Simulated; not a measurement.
**Co3W: density, localisation and related maps**

```
Co W
1.0
     2.64551    0.00000    0.00000
    -1.32276    2.29108    0.00000
     0.00000    0.00000    8.21019
Co W
3 1
Direct
  0.33333 0.66667 0.50000
  0.66667 0.33333 0.26341
  0.66667 0.33333 0.73659
  0.33333 0.66667 0.00000
```

Space group P-6m2; a structure generated by program, which may or may not match a known phase; spin-polarised.

Level of theory: DFT PBE, scalar-relativistic, plane waves, PAW.

The density is the valence pseudo-density of a PAW calculation; it isn't the true density close to the nuclei.

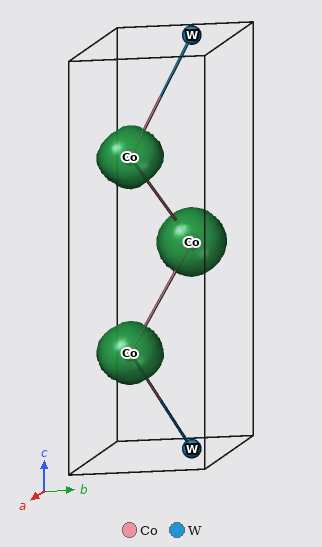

Figure 1. Isosurface of the spin density at +0.3 e/Å³ (green), seen slightly off an axis. Sticks mark near contacts.

> Where is the spin, and how is it ordered?

The spin density sits on Co: +1.8 μB and +1.3 μB (×2) in one cell of 4 atoms, with smaller moments on W (up to −0.10 μB): parallel moments (a ferromagnetic arrangement) in this solution. The cell of the calculation (4 atoms) carries 4.0 μB of net spin moment.

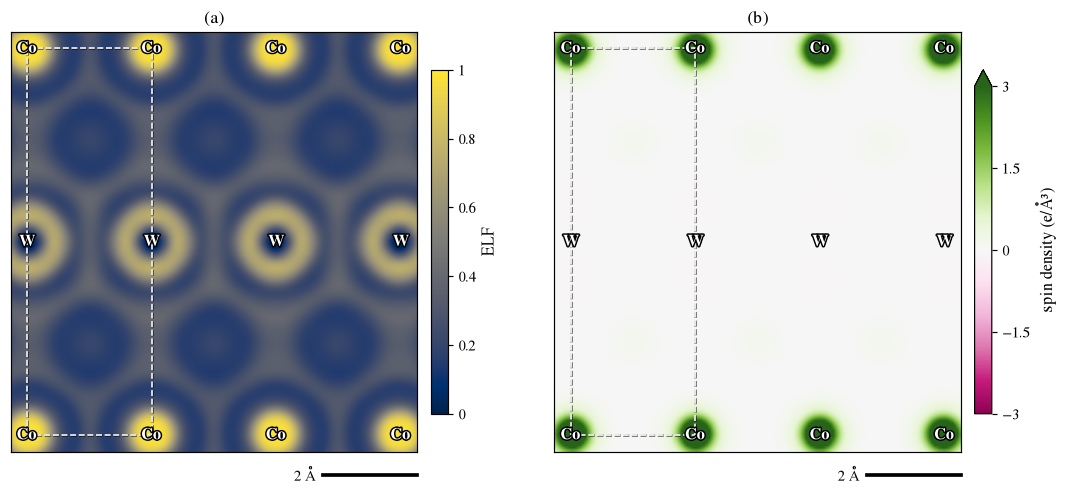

Figure 2. (a) ELF; (b) spin density (up minus down) on the (010) plane of the conventional cell.

> What do the fields say about this system?

Atoms in the plane: Co and W.
Atoms just off the plane (Co, 0.8 Å away) can leave unmarked features too.
W–W (2.65 Å): the ELF is about 0.35 at the midpoint.
Co–Co (2.65 Å): the ELF is about 0.30 at the midpoint; no shared electron pair shows on this line.
The features right at Co and W lie inside the PAW spheres, where the map follows smoothed inner orbitals and isn't to be read closely.

> Metal or insulator at this level of theory?

It has no gap at the Fermi level at this level of theory.

Cost: the PBE cell relaxation behind this (4 atoms in its input) needed 3.3 min of wall time on 4 threads of Intel Xeon at 2.5 GHz (Skylake/Cascade Lake), with a peak memory of 0.78 GiB. Launch command: `dft run input.yaml --threads 4 --pin off --max-ram 8192MiB --backend cpu --events-out ev --progress --plain --runs-dir out`. The host was shared, so the time is rough. The program was a development build.
